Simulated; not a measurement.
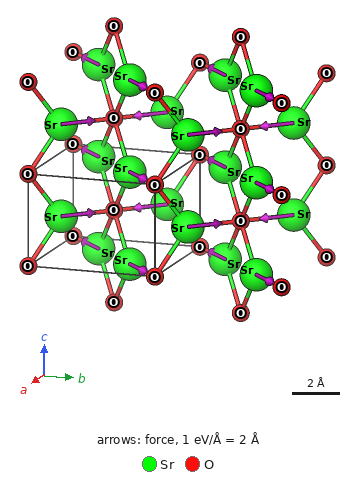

Starting geometry of crystalline Sr₂O (a generated structure, set up in P4_2/mnm) (coarse preliminary run) with the computed forces as purple arrows. A ball-and-stick model of the cell of the calculation, repeated 1 × 2 × 2 with one cell outlined, seen slightly off an axis.

These are results of DFT PBE, scalar-relativistic, plane waves, PAW, not measurements. (plane-wave cutoff 420 eV; k-point mesh 4 × 4 × 4; occupations gaussian; smearing width 0.1 eV; no spin polarisation; cell and atoms relaxed; force threshold 0.04 eV/Å; at most 70 steps)

Q: What follows when this structure is relaxed?

A: It isn't relaxed: the largest force vector, on Sr atoms, is 0.85 eV/Å. The atoms end up moving mostly along the starting forces (cosine between the two patterns 1.00). The energy falls by 199 meV per atom in 6 accepted moves (8 points after the start). Largest force component: 0.6 eV/Å at the start, 0.021 eV/Å at the end. Pressure: 6.18 GPa at the start and 0.10 GPa at the end. At 2 points the geometry stayed and the basis and grid were re-selected for the new cell (energy shift of 14.4 meV per atom at most each time). The largest moves relative to the cell, 0.052 Å, are those of Sr atoms. O stays in place. The drawn cell changes as follows: a = b 5.822 → 6.534 Å (+12.2 %), c 4.105 → 3.741 Å (−8.9 %); the volume changes by +14.8 %. Some distances before and after: Sr–Sr 3.151 → 3.640 Å, O–Sr 2.542 → 2.800 Å, O–Sr 2.588 → 2.610 Å. Bond angles that change, for instance: Sr–O–Sr 75.0° → 88.4°, O–Sr–O 105.0° → 91.6°, Sr–O–Sr 105.0° → 91.6°. The space group stays P4_2/mnm (No. 136). The run took 57 s on 1 thread of Arm Neoverse V1, on a shared host, peak memory 0.39 GiB.

Limits of the set-up: the k-point mesh may be coarse for a cell with partly filled bands.
